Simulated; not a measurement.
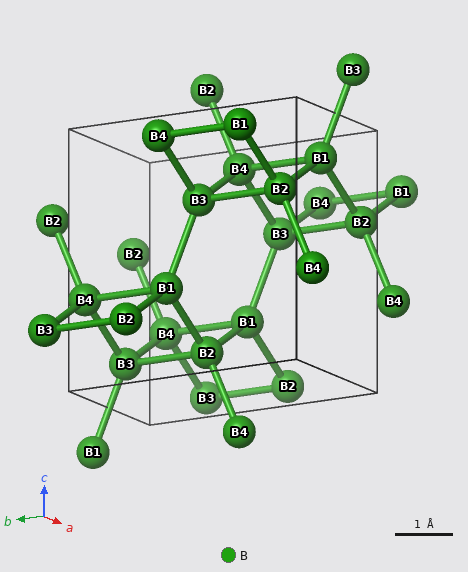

Starting structure of a crystal of B (a generated structure, set up in Imma) (coarse preliminary run). A ball-and-stick model of the conventional cell (2 times the calculation's cell), seen from a free direction. Lengths and directions refer to the drawn axes.

Computed with DFT PBE, scalar-relativistic, plane waves, PAW.

Input file:
```yaml
crystal:
  lattice:
    - [-1.43534662, 2.34965851, 2.41266758]
    - [1.43534662, -2.34965851, 2.41266758]
    - [1.43534662, 2.34965851, -2.41266758]
  atoms:
    - { symbol: B, position: [0.91153082, 0.340463, 0.57106782] }
    - { symbol: B, position: [0.73060483, 0.659537, 0.07106782] }
    - { symbol: B, position: [0.08846918, 0.659537, 0.42893218] }
    - { symbol: B, position: [0.26939517, 0.340463, 0.92893218] }
basis:
  ecutwfc: 420
kpoints:
  mp_grid: { grid: [8, 8, 8] }
hamiltonian:
  xc: pbe
scf:
  occupations: { method: gaussian, width: 0.1 }
  lower_state_search: "off"
output:
  forces: true
  stress: true
  eigenvalues: true
relax:
  adjacent_minimum: "off"
  f_tol: 0.04
  max_steps: 70
  cell: { stress_tol: 0.4 }
```

Launched with:
```bash
dft run input.yaml --threads 1 --pin off --max-ram 2560MiB --backend cpu --events-out ev --progress --plain --runs-dir out
```

> What does the optimiser find from here?

Over 13 accepted moves (15 points after the start) the energy falls by 0.869 eV per cell of the calculation. Largest force component: 1.6 eV/Å at the start, 0.0037 eV/Å at the end. Pressure: 19.92 GPa at the start and −0.10 GPa at the end. The SCF was repeated twice at an unchanged geometry on a basis and grid sized afresh for the cell, which shifted the energy by 8.5 meV per cell of the calculation at most. The largest moves relative to the cell, 0.28 Å, are those of B1, B2, B3 and B4. B4 goes roughly along +b. The volume changes by −6.6 %, with a 2.871 → 3.004 Å (+4.7 %), b 4.699 → 3.867 Å (−17.7 %), c 4.825 → 5.232 Å (+8.4 %). Among the contacts that change: B1–B4 3.018 → 1.933 Å, B1–B4 (another image) 1.682 → 1.934 Å, B1–B2 1.680 → 1.741 Å. New near contacts form: B1–B4 (3.02 → 1.93 Å), B2–B3 (3.02 → 1.93 Å). Among the angles between lasting bonds that change: B3–B1–B4 113.5° → 90.0°. The space group (tolerance 0.01 Å) goes from Imma (No. 74) to Cmmm (No. 65). Cost: 36 s on 1 thread of Arm Neoverse V1, with other jobs on the host, peak memory 0.31 GiB.

History of the run:

| step | E − E(0), meV/atom | largest force component, eV/Å | pressure, GPa | volume, Å³/atom | note |
| --- | --- | --- | --- | --- | --- |
| 0 | 0.00 | 1.5597 | 19.92 | 8.137 |  |
| 1 | -53.75 | 0.9683 | 9.45 | 8.533 |  |
| 2 | -85.23 | 0.3966 | 0.94 | 8.847 |  |
| 3 | -95.49 | 0.1502 | -0.61 | 8.797 |  |
| 4 | -97.69 | 0.1374 | -0.47 | 8.686 |  |
| 5 | -103.51 | 0.1419 | -0.15 | 8.525 |  |
| 6 | -134.82 | 0.3813 | -1.45 | 8.230 |  |
| 7 | -180.84 | 0.3813 | -2.55 | 7.900 |  |
| 8 | -208.47 | 0.1500 | 0.12 | 7.563 |  |
| 9 | -208.53 | 0.0195 | 0.92 | 7.583 |  |
| 10 | -214.93 | 0.0566 | 0.09 | 7.590 |  |
| 11 | -215.04 | 0.0605 | -0.13 | 7.595 |  |
| 12 | -215.16 | 0.0193 | -0.02 | 7.592 |  |
| 13 | -217.28 | 0.0194 | 0.19 | 7.592 | same geometry, new basis |
| 14 | -217.28 | 0.0037 | -0.11 | 7.599 |  |
| 15 | -217.30 | 0.0037 | -0.10 | 7.599 | same geometry, new basis |

The structure at the end:

```xyz
4
Lattice="-1.5022 1.9336 2.6161 1.5022 -1.9336 2.6161 1.5022 1.9336 -2.6161" Properties=species:S:1:pos:R:3 pbc="T T T"
B     0.0000    1.9334    1.7476
B     1.5022    1.9334    0.8685
B     1.5022    0.0002    0.8685
B     0.0000    0.0002    1.7476
```

After the run, drawn alike:

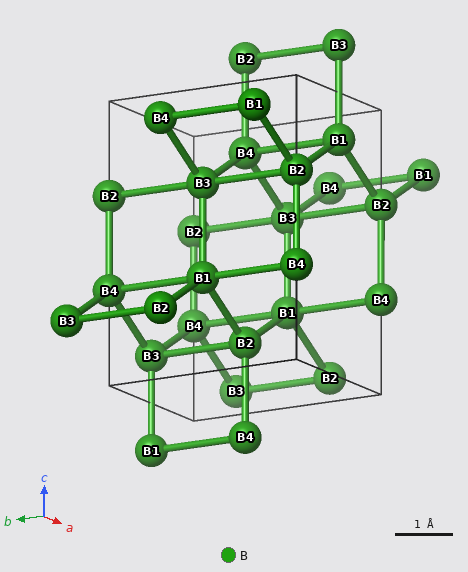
